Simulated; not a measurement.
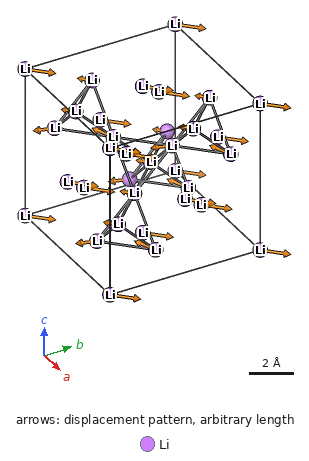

One vibrational mode of crystalline Li (a generated structure) at the zone centre. The orange arrows give the relative displacements of the atoms. The picture is a ball-and-stick view of the conventional cell (4 times the calculation's cell), seen from a free direction. Lengths and directions refer to the drawn axes.

Theory: DFT PBE, scalar-relativistic, plane waves, PAW.

Input file:
```yaml
crystal:
  lattice:
    - [-2.8320271547, 2.8320271547, 4.0050873903]
    - [2.8320271547, -2.8320271547, 4.0050873903]
    - [2.8320271547, 2.8320271547, -4.0050873903]
  atoms:
    - { symbol: Li, position: [0.0, 0.0, 0.0] }
    - { symbol: Li, position: [0.75, 0.25, 0.5] }
    - { symbol: Li, position: [0.375, 0.625, 0.75] }
    - { symbol: Li, position: [0.375, 0.125, 0.75] }
    - { symbol: Li, position: [0.375, 0.625, 0.25] }
    - { symbol: Li, position: [0.875, 0.625, 0.25] }
basis:
  ecutwfc: 420
kpoints:
  mp_grid: { grid: [10, 10, 10] }
hamiltonian:
  xc: pbe
scf:
  occupations: { method: fermi_dirac, width: 0.15 }
output:
  eigenvalues: true
phonons:
  method: dfpt
  eigenvectors: true
```

Command:
```bash
dft run input.yaml --threads 1 --pin off --max-ram 2560MiB --backend cpu --events-out ev --progress --plain --runs-dir out
```

The frequencies depend somewhat on the k-mesh and the smearing.

Q: Describe the mode and give its frequency.

A: This is the T₁u mode (triply degenerate; one member of the set is drawn) at 23.1 meV, optical level 2 of 6, counted from below (1 lower level is imaginary, so the structure is unstable), infrared-active by symmetry. In this calculation the crystal has no gap, so free carriers would screen its infrared response.

Run time: the PBE phonon run behind this took 1.8 min on one thread of Arm Neoverse V2, with a peak memory of 1.9 GiB. The host was shared, and the program was a development build.
